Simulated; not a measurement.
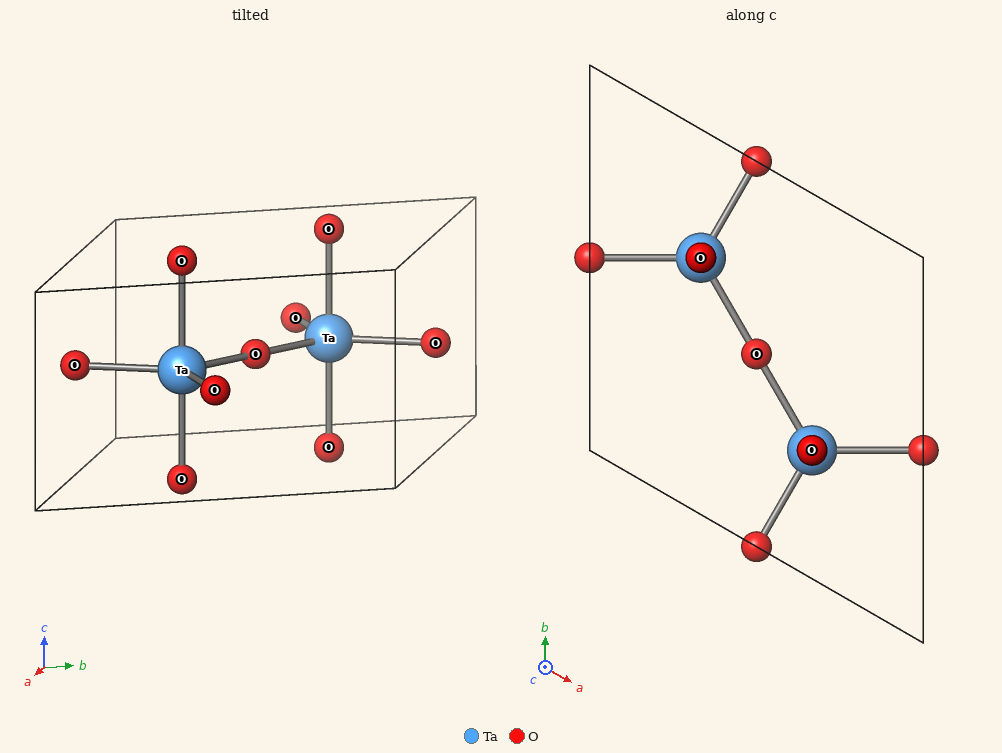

This ball-and-stick model is shown slightly off an axis and along the c axis. Atoms at the boundary of the conventional unit cell (the box) are drawn once for each face, edge or corner they touch. Cell: a = 6.62 Å, b = 6.62 Å, c = 3.90 Å, α = 90.00°, β = 90.00°, γ = 120.00°.

Its origin is a structure type filled with these elements by a generator (whether the compound takes this form wasn't checked). Earlier steps of the study may have refined or changed the cell and positions. It was the input of a calculation with the program.

Q: Give a description of the structure.

A: The formula is Ta2O5. It takes space group P6/mmm (No. 191) on a primitive hexagonal lattice. One cell contains 2 Ta, 5 O, 7 atoms in all. The coordination shell of Ta holds five O in a trigonal bipyramidal arrangement at about 1.9 Å. Each O is bonded to two Ta in a linear arrangement at about 1.9 Å. The bonds build a three-dimensional framework.

Setup: unnamed code, DFT PBE, scalar-relativistic, plane waves, PAW; cutoff 420 eV, Brillouin-zone sampling on a 6×6×8 mesh, Gaussian smearing of 0.02 eV, no spin polarisation.

Q: Metal or not?

A: A semiconductor at this level, with a gap of 2.49 eV, indirect.

Q: State the Bader charges by element.

A: Ta +2.92 e; O -1.17 e.

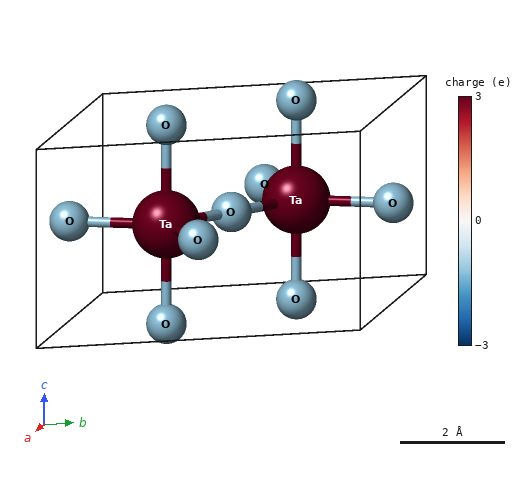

The atoms coloured by those charges. The run's cell of 7 atoms is drawn.

Q: Has the structure come to rest?

A: Yes. All forces vanish to within 0.01 eV/Å. The pressure is 0.0 GPa, close to zero.

Time and hardware: the PBE single point behind this (7 atoms in its input) needed 30 s (wall time) on 4 threads of Arm Neoverse V1, with a peak memory of 0.74 GiB. Command: `dft run input.yaml --threads 4 --pin off --max-ram 8192MiB --backend cpu --events-out ev --progress --plain --runs-dir out`. The host was shared, and the program was a development build.
